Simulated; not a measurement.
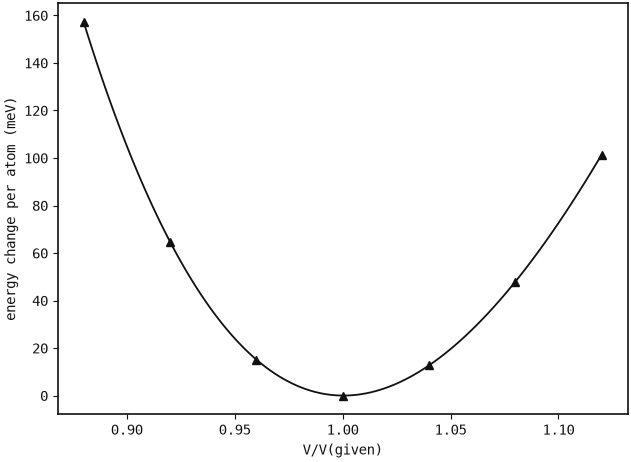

Plotted: energy change per atom against V/V(given) for Cr, space group P6/mmm (No. 191).

Starting cell:
```yaml
crystal:
  lattice:
    - [4.23458, 0.00000, 0.00000]
    - [-2.11729, 3.66725, 0.00000]
    - [0.00000, 0.00000, 2.28646]
  atoms:
    - { symbol: Cr, position: [0.00000, 0.00000, 0.00000] }
    - { symbol: Cr, position: [0.33333, 0.66667, 0.50000] }
    - { symbol: Cr, position: [0.66667, 0.33333, 0.50000] }
```

How it was computed, with an electronic-structure code: plane-wave DFT, scalar-relativistic PAW made under PBE with cores redone for the functional, no dispersion; the given relaxed cell is scaled uniformly, energy at zero smearing counts from the unscaled cell, pressure at the given Fermi-Dirac smearing is positive in compression. Level: PBE, spin-polarised.

- wave cutoff: 420 eV
- smearing width: 0.05 eV
- k mesh: 10×10×15

V(given) is 11.84 Å³/atom.

From this curve and the settings, what does the calculation give for the pressure and largest site moment at the same points?

The pressure falls from 39.64 GPa at V/V(given) 0.88 to −20.81 GPa at 1.12, and changes sign near 1.00. The largest site moment rises from 0.00 μB at V/V(given) 0.88 to 0.23 μB at 1.12.

```
V/V(given)  pressure (GPa)  largest site moment (μB)
      0.88           39.64                      0.00
      0.92           23.64                      0.00
      0.96           10.67                      0.00
      1.00            0.15                      0.00
      1.04           -8.38                      0.07
      1.08          -15.27                      0.15
      1.12          -20.81                      0.23
```

Keep in mind: search for a lower magnetic state is off.

Run times: 7 timed runs behind this (PBE equation of state; inputs of 3 atoms) needed 36 to 60 s of wall time each (median 43 s), on one thread of Intel Xeon Platinum 8259CL (Skylake/Cascade Lake). Launch command: `dft run input.yaml --threads 1 --pin off --max-ram 3584MiB --backend cpu --events-out ev --progress --plain --runs-dir out`. The hosts were shared with other jobs. The program was a development build.
